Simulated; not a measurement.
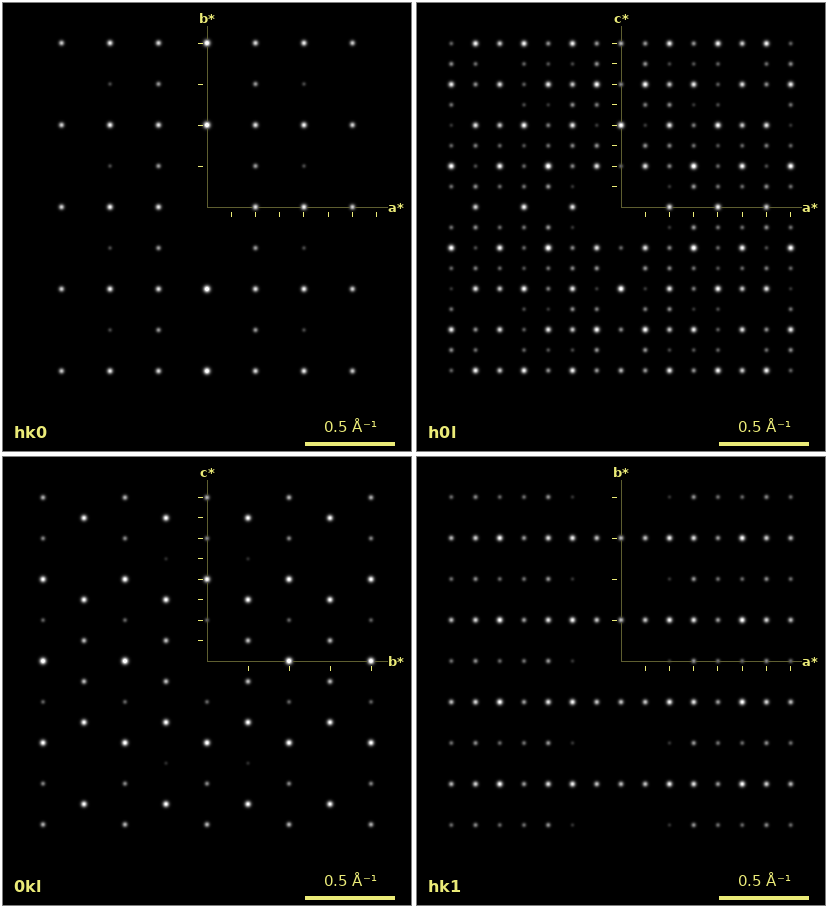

Four undistorted layers of reciprocal space, calculated for a single crystal (neutrons, kinematic |F|², B = 0.5 Å²). Tick marks count the reciprocal lattice steps of the conventional cell along each axis.

The compound is ThS2. Structure: coordinates from a relaxation with the program, DFT r2SCAN, scalar-relativistic, plane waves, PAW.

> Read the reciprocal cell and give the direct cell.

a* = 0.137, b* = 0.232, c* = 0.116 Å⁻¹; the cell is orthorhombic with a = 7.29 Å, b = 4.31 Å, c = 8.65 Å.

> List the systematic absences.

Reflections are present only under these conditions. hkl: no condition; hk0: h = 2n; h0l: no condition; 0kl: k + l = 2n; h00: h = 2n; 0k0: k = 2n; 00l: l = 2n. The lattice is primitive (P). A few very weak reflections are below the display threshold.

> Which space groups fit?

The intensities have Laue symmetry mmm (the hk0 layer shows 2mm, hk1 shows 2mm). With these conditions the candidates are Pn2_1a (No. 33), Pnma (No. 62) (symbols for these axes; some are non-standard settings). Diffraction geometry alone does not choose among them; the structure has Pnma.

The r2SCAN elastic-constant run behind this (12 atoms in its input) took 8.2 min (wall time) on 8 threads (processor not recorded). The program was a development build.
